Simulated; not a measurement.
## Dielectric response of LiH (110) films

Aim: the electronic and static ε of rocksalt LiH (110) from films of several thicknesses in a field.

Main program and level: unnamed code; plane-wave DFT, PBE, built-in PAW, in the first sound run; inputs show where later runs differ.

## (1) Starting point

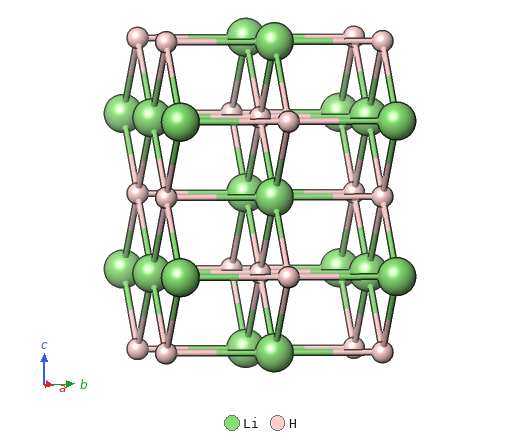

Start, viewed from the side, with the c axis up; lithium green, hydrogen pink. 2×1×1 cells are drawn. Some periodic images of atoms are drawn too.

The cell holds 10 atoms: 5 Li and 5 H. Its edges and angles: a = 2.885 Å, b = 4.080 Å, c = 23.770 Å, α = 90.0°, β = 90.0°, γ = 90.0°. It derives from LiH (rocksalt LiH). Vacuum lies along c.

## (2) Relaxing the film, 10 atoms, units 5

The structure is relaxed first, because levels and dipoles at a surface follow the positions of the outer atoms.

Contents of input.yaml:

```yaml
crystal:
  lattice:
    - [2.88499567, 0.0, 0.0]
    - [0.0, 4.08, 0.0]
    - [0.0, 0.0, 23.7699913345]
  atoms:
    - { symbol: Li, position: [0.5, 0.5, 0.3786286614] }
    - { symbol: H, position: [0.5, 0.0, 0.3786286614] }
    - { symbol: Li, position: [0.0, 0.0, 0.4393143307] }
    - { symbol: H, position: [0.0, 0.5, 0.4393143307] }
    - { symbol: Li, position: [0.5, 0.5, 0.5] }
    - { symbol: H, position: [0.5, 0.0, 0.5] }
    - { symbol: Li, position: [0.0, 0.0, 0.5606856693] }
    - { symbol: H, position: [0.0, 0.5, 0.5606856693] }
    - { symbol: Li, position: [0.5, 0.5, 0.6213713386] }
    - { symbol: H, position: [0.5, 0.0, 0.6213713386] }
kpoints:
  mp_grid: { grid: [10, 6, 1] }
hamiltonian:
  xc: pbe
scf:
  occupations: { method: fixed }
  convergence: { dr2_threshold: 1.0e-09 }
efield:
  axis: 3
  dipole_correction: true
  ramp_position: 0.97
  ramp_width: 0.06
relax:
  f_tol: 0.003
  max_steps: 100
output:
  write_potential: true
  write_density: true
  volumetric_format: npy
```

Started as:

```
$ dft run input.yaml --threads 4 --pin off --max-ram 6144MiB --backend cpu --events-out ev --progress --plain --runs-dir out
```

Numbers of over 12 decimals in the logs are rounded to 6 here.

The log of the run:

```text
Engine: dft, aarch64-unknown-linux-gnu
Pseudopotentials: kind: paw
Pseudopotential: Li, paw, valence charge 3, recommended cutoff 420 eV (normal), Li.paw
Pseudopotential: H, paw, valence charge 1, recommended cutoff 420 eV (normal), H.paw
Functional definition: PBE
  parameter kappa = 0.804
  parameter beta = 0.066725
  exchange = pbe_x(kappa = kappa, mu = beta*pi^2/3)
  correlation = pbe_c(beta = beta)
Crystal: 10 atoms, lattice volume = 279.791 Å³
Basis set: ecut = 420 eV, 5463 PW (Γ), exchange–correlation on 40×60×320 points (8 copies of the dense FFT grid, shifted against one another)
Bands: 20, of which v1, the nominal top of the filled ones, is band 10 counted from 1 (9 counted from 0)
Symmetry: 4 space group operations
k-points: 24 of 60
Non-local potential: Li, projectors of the file, l = 0: 3, l = 1: 2, l = 2: 1
Non-local potential: H, projectors of the file, l = 0: 2, l = 1: 1
PAW form: soft (Blöchl's): semilocal exchange-correlation on the pseudo side does not see the compensation charge
PAW one-centre angular grid: Li, 110 points (default); XC on 64 Gauss nodes
PAW one-centre angular grid: H, 110 points (default); XC on 64 Gauss nodes
Initial density: superposition of atomic densities (neutral atoms: chi_scale 0, normalization atom), corrected by the library's trained network
Initial wavefunctions: pseudopotential atomic-orbital guess
Functional: x = pbe(κ = 0.804, μ = 0.219515), c = pbe(β = 0.066725)
SCF iter   1: F=—  HF=-1105.760011 eV  |F-HF|=—  |Δ(HF+E_count)|=         —  Δρ=1.27e-3  dr2=3.73e-2  ethr=1.77e-3  p=0.000 e·Å  D=1.40e-14 V/Å  ΔV_dip=-0.00 eV  dr2_dipole=5.38e-10  V_vac-E_F(+/−)=3.95/3.95 eV  ⟨swp⟩=4.7  Hψ=2162  notcnv=0  defer=158
efield: sawtooth ramp at fractional position 0.9700 (set: `efield.ramp_position`, or a place that a band, a saddle search or an elastic batch's reference lends), width 0.0600; the density the first Hamiltonian is built on has a dipole p = 0.000 e·Å; the dipole correction subtracts the counter field D = 1.40e-14 V/Å, which shifts the + side's vacuum level by -0.00 eV against the − side's; the planar-averaged density in the ramp window peaks in size at 4.4e-6 e/Å³
preconditioner: auto → Resta (q_TF=auto, 1.758 Å⁻¹)  ε∞=1.8  [insulator: Δε(μ)=2.748 eV  Ē_g=7.814 eV  n_scr=26 (ndim 8)  ℏωp=7.0 eV  f_vac=0.615  ε∞_Penn≈1.8  vacuum switching on, ρ_ref=4.4e-3 e/Å³]
SCF iter   2: F=—  HF=-1105.752580 eV  |F-HF|=—  |Δ(HF+E_count)|=   7.43e-3  Δρ=4.26e-4  dr2=1.31e-3  ethr=1.87e-4  p=0.000 e·Å  D=7.48e-6 V/Å  ΔV_dip=-0.00 eV  dr2_dipole=7.27e-10  V_vac-E_F(+/−)=4.04/4.04 eV  ⟨swp⟩=2.1  Hψ=762  notcnv=0  defer=190
density mixer auto → msr1: gapped (density of states about μ 0.01 of a free-electron gas's, 26 screened modes)
SCF iter   3: F=—  HF=-1105.753543 eV  |F-HF|=—  |Δ(HF+E_count)|=   9.63e-4  Δρ=2.63e-4  dr2=2.65e-4  ethr=6.53e-6  p=-0.000 e·Å  D=-3.16e-6 V/Å  ΔV_dip=0.00 eV  dr2_dipole=1.23e-10  V_vac-E_F(+/−)=4.00/4.00 eV  ⟨swp⟩=2.4  Hψ=585  notcnv=0  defer=192
SCF iter   4: F=—  HF=-1105.753797 eV  |F-HF|=—  |Δ(HF+E_count)|=   2.55e-4  Δρ=3.47e-5  dr2=8.65e-6  ethr=1.33e-6  p=0.000 e·Å  D=1.37e-5 V/Å  ΔV_dip=-0.00 eV  dr2_dipole=2.31e-9  V_vac-E_F(+/−)=3.95/3.95 eV  ⟨swp⟩=2.4  Hψ=599  notcnv=0  defer=192
SCF iter   5: F=—  HF=-1105.753795 eV  |F-HF|=—  |Δ(HF+E_count)|=   2.04e-6  Δρ=9.23e-6  dr2=3.03e-7  ethr=4.32e-8  p=-0.000 e·Å  D=-6.73e-6 V/Å  ΔV_dip=0.00 eV  dr2_dipole=5.51e-10  V_vac-E_F(+/−)=3.95/3.95 eV  ⟨swp⟩=2.0  Hψ=522  notcnv=0  defer=174
SCF iter   6: F=—  HF=-1105.753802 eV  |F-HF|=—  |Δ(HF+E_count)|=   7.07e-6  Δρ=2.00e-6  dr2=3.06e-8  ethr=1.52e-9  p=0.000 e·Å  D=1.47e-5 V/Å  ΔV_dip=-0.00 eV  dr2_dipole=2.69e-9  V_vac-E_F(+/−)=3.95/3.95 eV  ⟨swp⟩=2.0  Hψ=600  notcnv=0  defer=144
SCF iter   7: F=—  HF=-1105.753802 eV  |F-HF|=—  |Δ(HF+E_count)|=  3.16e-11  Δρ=7.89e-7  dr2=4.83e-9  ethr=1.53e-10  p=-0.000 e·Å  D=-7.50e-6 V/Å  ΔV_dip=0.00 eV  dr2_dipole=6.88e-10  V_vac-E_F(+/−)=3.95/3.95 eV  ⟨swp⟩=2.1  Hψ=504  notcnv=0  defer=142
SCF iter   8: F=-1105.753802 eV  HF=-1105.753802 eV  |F-HF|=4.19e-10  |Δ(HF+E_count)|=  3.91e-10  Δρ=1.57e-7  dr2=1.03e-10  ethr=5.00e-12  p=0.000 e·Å  D=6.39e-7 V/Å  ΔV_dip=-0.00 eV  dr2_dipole=4.99e-12  V_vac-E_F(+/−)=3.95/3.95 eV  ⟨swp⟩=7.4  Hψ=1796  notcnv=0
SCF 1 converged in 8 iterations: F = -1105.753802 eV  dr2 = 1.03e-10
  greatest PAW one-centre occupation: 1.000 electrons in one spin orbital (limit 2), on the Li atom at site 8 (counted from 0), in its partial waves of l = 0
relax step   1: F+E_penalty+E_count = -1105.75380244 eV  Δ(F+E_penalty+E_count) = +0.000e0 eV  max|allowed force component| = 5.178e-1 eV/Å  Δτ_max = 0.0000 Å  (8 SCF iters, accepted)
Initial density: handed on by an earlier stage of this run
Initial wavefunctions: those handed on with the density
iter 1 solved again at ethr=2.18e-4 eV; its pass at ethr=3.10e-3 eV (dr2=4.35e-2 eV) is discarded
SCF iter   1: F=—  HF=-1105.863510 eV  |F-HF|=—  |Δ(HF+E_count)|=         —  Δρ=2.91e-3  dr2=4.64e-2  ethr=2.18e-4  p=0.000 e·Å  D=6.39e-7 V/Å  ΔV_dip=-0.00 eV  dr2_dipole=1.59e-11  V_vac-E_F(+/−)=3.97/3.97 eV  ⟨swp⟩=1.1  Hψ=2252  notcnv=0  defer=163
efield: sawtooth ramp at fractional position 0.9700 (set: `efield.ramp_position`, or a place that a band, a saddle search or an elastic batch's reference lends), width 0.0600; the density the first Hamiltonian is built on has a dipole p = 0.000 e·Å; the dipole correction subtracts the counter field D = 6.39e-7 V/Å, which shifts the + side's vacuum level by -0.00 eV against the − side's; the planar-averaged density in the ramp window peaks in size at 3.1e-6 e/Å³
preconditioner: auto → Resta (q_TF=auto, 1.758 Å⁻¹)  ε∞=1.7  [insulator: Δε(μ)=2.995 eV  Ē_g=8.231 eV  n_scr=26 (ndim 8)  ℏωp=7.0 eV  f_vac=0.630  ε∞_Penn≈1.7  vacuum switching on, ρ_ref=4.9e-3 e/Å³]
SCF iter   2: F=—  HF=-1105.859931 eV  |F-HF|=—  |Δ(HF+E_count)|=   3.58e-3  Δρ=1.27e-3  dr2=6.54e-3  ethr=2.18e-4  p=-0.000 e·Å  D=-6.65e-7 V/Å  ΔV_dip=0.00 eV  dr2_dipole=6.70e-13  V_vac-E_F(+/−)=4.23/4.23 eV  ⟨swp⟩=2.0  Hψ=552  notcnv=0  defer=189  κ⁻¹=1.0e0(r=1)
density mixer auto → broyden: gapped, where msr1 would fit the directions that read negative (density of states about μ 0.01 of a free-electron gas's, 26 screened modes)
SCF iter   3: F=—  HF=-1105.865234 eV  |F-HF|=—  |Δ(HF+E_count)|=   5.30e-3  Δρ=4.70e-4  dr2=1.12e-3  ethr=3.27e-5  p=-0.000 e·Å  D=-3.29e-7 V/Å  ΔV_dip=0.00 eV  dr2_dipole=8.69e-13  V_vac-E_F(+/−)=4.36/4.36 eV  ⟨swp⟩=3.0  Hψ=582  notcnv=0  defer=190  κ⁻¹=4.6e-2(r=2)
[...]
SCF iter   5: F=—  HF=-1105.883672 eV  |F-HF|=—  |Δ(HF+E_count)|=   3.03e-7  Δρ=1.74e-5  dr2=1.44e-6  ethr=1.96e-7  p=0.000 e·Å  D=1.29e-8 V/Å  ΔV_dip=-0.00 eV  dr2_dipole=4.47e-13  V_vac-E_F(+/−)=4.08/4.08 eV  ⟨swp⟩=1.2  Hψ=414  notcnv=0  defer=150  κ⁻¹=2.5e-5(r=4)
SCF iter   6: F=—  HF=-1105.883677 eV  |F-HF|=—  |Δ(HF+E_count)|=   5.79e-6  Δρ=6.42e-6  dr2=7.48e-8  ethr=7.21e-9  p=0.000 e·Å  D=3.24e-7 V/Å  ΔV_dip=-0.00 eV  dr2_dipole=4.85e-14  V_vac-E_F(+/−)=4.08/4.08 eV  ⟨swp⟩=2.0  Hψ=577  notcnv=0  defer=99  κ⁻¹=5.0e-7(r=5)
SCF iter   7: F=—  HF=-1105.883677 eV  |F-HF|=—  |Δ(HF+E_count)|=   1.21e-7  Δρ=1.58e-6  dr2=7.62e-9  ethr=3.74e-10  p=0.000 e·Å  D=2.13e-7 V/Å  ΔV_dip=-0.00 eV  dr2_dipole=3.08e-14  V_vac-E_F(+/−)=4.08/4.08 eV  ⟨swp⟩=2.0  Hψ=522  notcnv=0  defer=115  κ⁻¹=6.0e-9(r=6)
SCF iter   8: F=-1105.883677 eV  HF=-1105.883677 eV  |F-HF|=9.03e-11  |Δ(HF+E_count)|=   1.00e-9  Δρ=2.94e-7  dr2=2.38e-10  ethr=5.00e-12  p=0.000 e·Å  D=2.91e-7 V/Å  ΔV_dip=-0.00 eV  dr2_dipole=7.79e-15  V_vac-E_F(+/−)=4.08/4.08 eV  ⟨swp⟩=7.2  Hψ=1807  notcnv=0
SCF 3 converged in 8 iterations: F = -1105.883677 eV  dr2 = 2.38e-10
relax step   3: F+E_penalty+E_count = -1105.88367744 eV  Δ(F+E_penalty+E_count) = -1.771e-2 eV  max|allowed force component| = 1.065e-1 eV/Å  Δτ_max = 0.1483 Å  (8 SCF iters, accepted)
[...]
relax step   4: F+E_penalty+E_count = -1105.88811021 eV  Δ(F+E_penalty+E_count) = -4.433e-3 eV  max|allowed force component| = 1.014e-2 eV/Å  Δτ_max = 0.0421 Å  (7 SCF iters, accepted)
SCF iter   1: F=—  HF=-1105.888178 eV  |F-HF|=—  |Δ(HF+E_count)|=         —  Δρ=1.28e-4  dr2=6.62e-5  ethr=4.42e-6  p=0.000 e·Å  D=6.09e-9 V/Å  ΔV_dip=-0.00 eV  dr2_dipole=1.41e-14  V_vac-E_F(+/−)=4.19/4.19 eV  ⟨swp⟩=2.1  Hψ=986  notcnv=0  defer=191
efield: sawtooth ramp at fractional position 0.9700 (set: `efield.ramp_position`, or a place that a band, a saddle search or an elastic batch's reference lends), width 0.0600; the density the first Hamiltonian is built on has a dipole p = 0.000 e·Å; the dipole correction subtracts the counter field D = 6.09e-9 V/Å, which shifts the + side's vacuum level by -0.00 eV against the − side's; the planar-averaged density in the ramp window peaks in size at 3.6e-6 e/Å³
preconditioner: auto → Resta (q_TF=auto, 1.758 Å⁻¹)  ε∞=1.7  [insulator: Δε(μ)=2.971 eV  Ē_g=8.190 eV  n_scr=26 (ndim 8)  ℏωp=7.0 eV  f_vac=0.625  ε∞_Penn≈1.7  vacuum switching on, ρ_ref=4.9e-3 e/Å³]
SCF iter   2: F=—  HF=-1105.888160 eV  |F-HF|=—  |Δ(HF+E_count)|=   1.76e-5  Δρ=5.39e-5  dr2=9.35e-6  ethr=3.31e-7  p=-0.000 e·Å  D=-3.40e-8 V/Å  ΔV_dip=0.00 eV  dr2_dipole=2.95e-15  V_vac-E_F(+/−)=4.19/4.19 eV  ⟨swp⟩=1.1  Hψ=675  notcnv=0  defer=84  κ⁻¹=1.0e0(r=1)
density mixer auto → broyden: gapped, where msr1 would fit the directions that read negative (density of states about μ 0.01 of a free-electron gas's, 26 screened modes)
SCF iter   3: F=—  HF=-1105.888158 eV  |F-HF|=—  |Δ(HF+E_count)|=   2.65e-6  Δρ=8.38e-6  dr2=1.30e-7  ethr=4.68e-8  p=-0.000 e·Å  D=-2.47e-9 V/Å  ΔV_dip=0.00 eV  dr2_dipole=1.80e-15  V_vac-E_F(+/−)=4.20/4.20 eV  ⟨swp⟩=2.0  Hψ=508  notcnv=0  defer=93  κ⁻¹=2.1e-2(r=2)
SCF iter   4: F=—  HF=-1105.888164 eV  |F-HF|=—  |Δ(HF+E_count)|=   6.52e-6  Δρ=2.75e-6  dr2=1.63e-8  ethr=6.49e-10  p=-0.000 e·Å  D=-2.02e-8 V/Å  ΔV_dip=0.00 eV  dr2_dipole=1.61e-16  V_vac-E_F(+/−)=4.19/4.19 eV  ⟨swp⟩=2.4  Hψ=494  notcnv=0  defer=76  κ⁻¹=5.4e-4(r=3)
SCF iter   5: F=-1105.888164 eV  HF=-1105.888164 eV  |F-HF|=2.39e-9  |Δ(HF+E_count)|=   1.15e-8  Δρ=3.68e-7  dr2=5.87e-10  ethr=5.00e-12  p=-0.000 e·Å  D=-1.48e-8 V/Å  ΔV_dip=0.00 eV  dr2_dipole=4.42e-16  V_vac-E_F(+/−)=4.19/4.19 eV  ⟨swp⟩=5.9  Hψ=1967  notcnv=0
SCF 5 converged in 5 iterations: F = -1105.888164 eV  dr2 = 5.87e-10
relax step   5: F+E_penalty+E_count = -1105.88816427 eV  Δ(F+E_penalty+E_count) = -5.406e-5 eV  max|allowed force component| = 8.204e-4 eV/Å  Δτ_max = 0.0030 Å  (5 SCF iters, accepted)
NSCF: frozen V_eff on 24 k-points
the search or the solves at the SCF's close seem to have found levels that the self-consistency loop had missed (the run counts 1). By its estimate they hold under 1e-12 electrons; where the run keeps them, the occupations were computed again with them
WARN: The output density's exchange-correlation potential varies sharply where the density is thin. Do not read a vacuum level from v_tot or v_xc, or from such a field of the output density. On a cell that repeats whose density bears no net charge and no dipole along the vacuum's axis use v_es (v_loc + v_h of the components); under efield.dipole_correction with no amplitude use v_es + v_field, which holds any externa [...]
SCF converged after 5 iterations
Stability not checked: this state was not tested for a lower state beside it, because the mixer in use, unlike msr1, does not test its closes by its own steps (another_mixer; see scf.mixing.algorithm and scf.lower_state_search)
Free energy (F): -1105.888164 eV
Harris-Foulkes:  -1105.888164 eV  (|F-HF|=2.39e-9)
Internal energy: -1105.888164 eV  (E = F + TS)
E sigma→0 (E₀):  -1105.888164 eV
Fermi energy:    -2.652112 eV
Dipole field:    D = 0.000000 V/Å  (p = 0.000000 e·Å, saw-weighted, corrected)
Work function:   Φ+ = 4.1945 eV   Φ− = 4.1944 eV
Levels:          The Fermi level and band energies are counted from a zero that moves with the ramp; work functions are not
--- Per-component energies (eV) ---
  E_band       = -524.992554
  E_kinetic    = 177.213831
  E_local      = -6799.199781  (includes V_loc(G=0)·N_el)
  E_nonlocal   = -158.900553
  E_hartree    = 3225.558747
  E_xc         = -99.616800
  E_vxc        = -128.481784  (∫ρ·V_xc dr)
  E_paw        = -107.635627  (= ΣΔE_a)
  E_vpaw       = -66.735460  (= ΣTr[D̂ρ^β])
  E_aug_tail   = -0.005576  (compensation charges beyond the density's cutoff)
  E_efield     = 0.000000  (sawtooth field / dipole correction)
  E_vefield    = 0.000000  (∫n·V_field dr)
  E_ewald      = 2656.697595
  E_smearing   = -0.000000  (= −TS)
  E_closure    = -0.000000  (closes the sum)
  Σ components = -1105.888164   (vs F -1105.888164, Δ=0.00e0)
--- Forces (eV/Å), atoms counted from 1 ---
  atom   1  Li     0.00000000     0.00000000    -0.00082018
  atom   2  H      0.00000000     0.00000000    -0.00023973
  atom   3  Li     0.00000000     0.00000000     0.00012976
  atom   4  H      0.00000000     0.00000000     0.00034025
  atom   5  Li     0.00000000     0.00000000     0.00000015
  atom   6  H      0.00000000     0.00000000    -0.00000001
  atom   7  Li     0.00000000     0.00000000    -0.00012983
  atom   8  H      0.00000000     0.00000000    -0.00034054
  atom   9  Li     0.00000000     0.00000000     0.00082040
  atom  10  H      0.00000000     0.00000000     0.00023974
  max |Σ_I F_I| component: 1.32e-8 eV/Å
--- Band table (eV; the first three rows and the last of 24) ---
  k-point 0: bands = [... 6 lower, -6.9130, -5.1047, -3.9029, -3.1990, 0.3664, 0.7013, 0.7212, 1.6835, ... 6 higher]
  k-point 1: bands = [... 6 lower, -6.7962, -5.0721, -4.1840, -4.0322, 0.4048, 0.5259, 1.6961, 1.9495, ... 6 higher]
  k-point 2: bands = [... 6 lower, -6.4657, -5.4085, -4.9392, -4.8436, 0.4693, 0.6080, 2.3288, 2.6503, ... 6 higher]
  k-point 23: bands = [... 6 lower, -4.9568, -4.5268, -3.7976, -2.8152, 1.7692, 1.9712, 2.0057, 2.1164, ... 6 higher]
--- Relaxed structure (5 steps of the walk, 5 accepted, 0 SCFs on fresh bases) ---
  F+E_penalty+E_count = -1105.88816427 eV   max|allowed force component| = 8.204e-4 eV/Å
  atoms:
    - { symbol: Li, position: [0.5, 0.5, 0.387457] }
    - { symbol: H, position: [0.5, 0.0, 0.382886] }
    - { symbol: Li, position: [0.0, 0.0, 0.437050] }
    - { symbol: H, position: [0.0, 0.5, 0.439104] }
    - { symbol: Li, position: [0.5, 0.5, 0.500000] }
    - { symbol: H, position: [0.5, 0.0, 0.500000] }
    - { symbol: Li, position: [0.0, 0.0, 0.562950] }
    - { symbol: H, position: [0.0, 0.5, 0.560896] }
    - { symbol: Li, position: [0.5, 0.5, 0.612543] }
    - { symbol: H, position: [0.5, 0.0, 0.617114] }
```

Elapsed: 11 s, on 4 threads of Arm Neoverse V1, shared host; peak memory 0.49 GiB; 44 s of CPU time.

Step by step:

| step | energy less that of the first step (eV) | largest force component (eV/Å) |
| --- | --- | --- |
| 1 | 0.0000 | 0.5178 |
| 2 | -0.1122 | 0.2398 |
| 3 | -0.1299 | 0.1065 |
| 4 | -0.1343 | 0.0101 |
| 5 | -0.1344 | 0.0008 |

The run keeps the 4 symmetry operations that it works with, so distortions that break them were not tested.

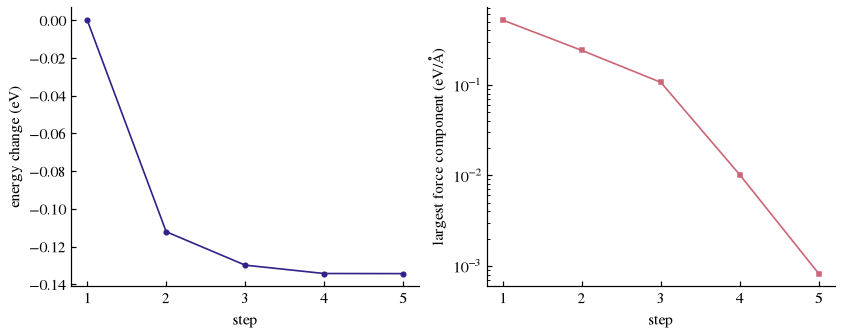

Energy and largest force along the relaxation.

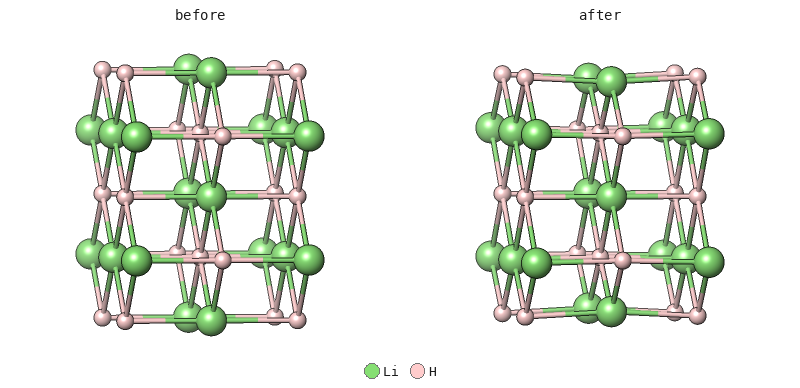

Before and after, at one scale.

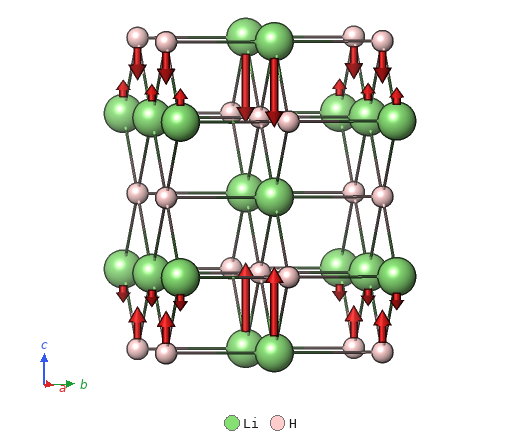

Displacements in the relaxation, exaggerated; the longest in the cell stands for 0.21 Å. 2×1×1 cells are drawn. Some periodic images of atoms are drawn too.

The atoms that moved most (Å):

| atom | dx | dy | dz | length |
| --- | --- | --- | --- | --- |
| Li9 | 0.000 | 0.000 | -0.210 | 0.210 |
| Li1 | 0.000 | 0.000 | 0.210 | 0.210 |
| H10 | 0.000 | 0.000 | -0.101 | 0.101 |
| H2 | 0.000 | 0.000 | 0.101 | 0.101 |
| Li7 | 0.000 | 0.000 | 0.054 | 0.054 |
| Li3 | 0.000 | 0.000 | -0.054 | 0.054 |
| H8 | 0.000 | 0.000 | 0.005 | 0.005 |
| H4 | 0.000 | 0.000 | -0.005 | 0.005 |

This step gave:

```yaml
gap_on_the_k_mesh: 2.972 eV
dipole_along_the_normal: 1.40e-8 e·Å
ionisation_energy_upper_face: 4.194 eV
electron_affinity_upper_face: 1.223 eV
```

Running mean over 1.442 Å of the planar mean; the ramp of the sawtooth is left out. Table of electron's electrostatic potential energy less the highest filled level by z:

| z (Å) | electron's electrostatic potential energy less the highest filled level (eV) |
| --- | --- |
| 3 | 4.19 |
| 4 | 4.19 |
| 5 | 4.19 |
| 6 | 4.19 |
| 7 | 4.12 |
| 8 | 3.33 |
| 9 | -0.219 |
| 10 | -1.28 |
| 11 | -0.445 |
| 12 | -0.475 |
| 13 | -0.538 |
| 14 | -1.39 |
| 15 | 0.370 |
| 16 | 3.71 |
| 17 | 4.15 |
| 18 | 4.19 |
| 19 | 4.19 |
| 20 | 4.19 |

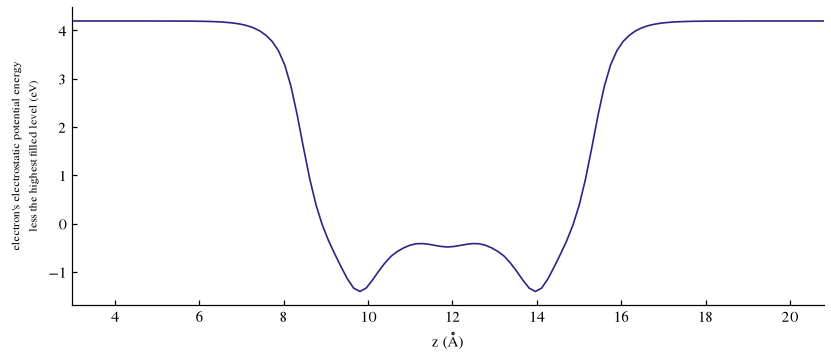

Electron's electrostatic potential energy less the highest filled level, plotted against z.

The relaxation took 5 steps and lowered the energy by 0.13 eV; the largest force on the free atoms ends at 8.2e-4 eV/Å.

The gap is 2.97 eV, with the valence edge 4.19 eV and the conduction edge 1.22 eV under the upper vacuum level.

[end of part 1 of 5]

[Logs are printed without paths, hosts, clocks, repeated set-up lines and the standing remarks that a program may print on its own settings, such as how far it seeks lower states.]

[Hosts, paths, dates, database ids (printed as entryN), source tags and the programs' standing remarks are cut or masked in the printed files.]

[Maps of the electrostatic potential energy from the program leave out the sawtooth potential of an applied field or a dipole correction, so their vacuum need not be flat; planar profiles and work functions include it.]
